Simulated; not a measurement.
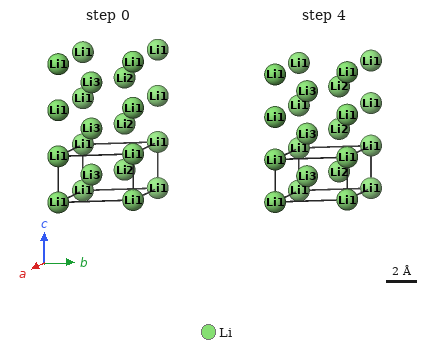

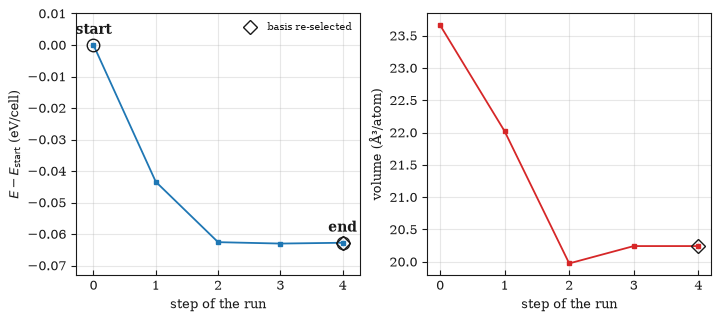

First and last geometry of a relaxation of a crystal of Li (built on the omega_191 type), with the history of the run. The picture is a spheres-only view of the cell of the calculation, repeated 1 × 1 × 3 with one cell outlined, seen slightly off an axis.

Case: omega type (P6/mmm, No. 191).

Level of theory: DFT PBEsol, scalar-relativistic, plane waves, PAW. Set-up: plane-wave cutoff 420 eV; k-point mesh 12 × 12 × 14; occupations gaussian; smearing width 0.1 eV; no spin polarisation; cell and atoms relaxed; force threshold 0.01 eV/Å; at most 80 steps.

Did the run converge, and what did it change?

It converged. The energy falls by 62.8 meV per cell of the calculation in 3 accepted moves (4 points after the start). All forces vanish by symmetry, so only the cell relaxes. Pressure: −1.60 GPa at the start and 0.00 GPa at the end. The SCF was repeated once at an unchanged geometry on a basis and grid sized afresh for the cell, which shifted the energy by 0.3 meV per cell of the calculation at most. The atoms keep their places relative to the cell (all moves are under 0.005 Å). The volume changes by −14.5 %, with a = b 5.114 → 4.926 Å (−3.7 %), c 3.135 → 2.890 Å (−7.8 %). Near-neighbour distances that change, for instance: Li1–Li1 3.135 → 2.890 Å, Li2–Li3 2.952 → 2.844 Å. The space group stays P6/mmm (No. 191).

```tsv
step	E − E(0), meV/atom	pressure, GPa	volume, Å³/atom	note
0	0.00	-1.60	23.663	
1	-14.47	-0.97	22.020	
2	-20.86	0.18	19.974	
3	-21.01	0.00	20.243	
4	-20.92	0.00	20.243	same geometry, new basis
```

Run time: the PBEsol cell relaxation behind this (3 atoms in its input) took 21 s of wall time on one thread (processor not recorded). The program was a development build.
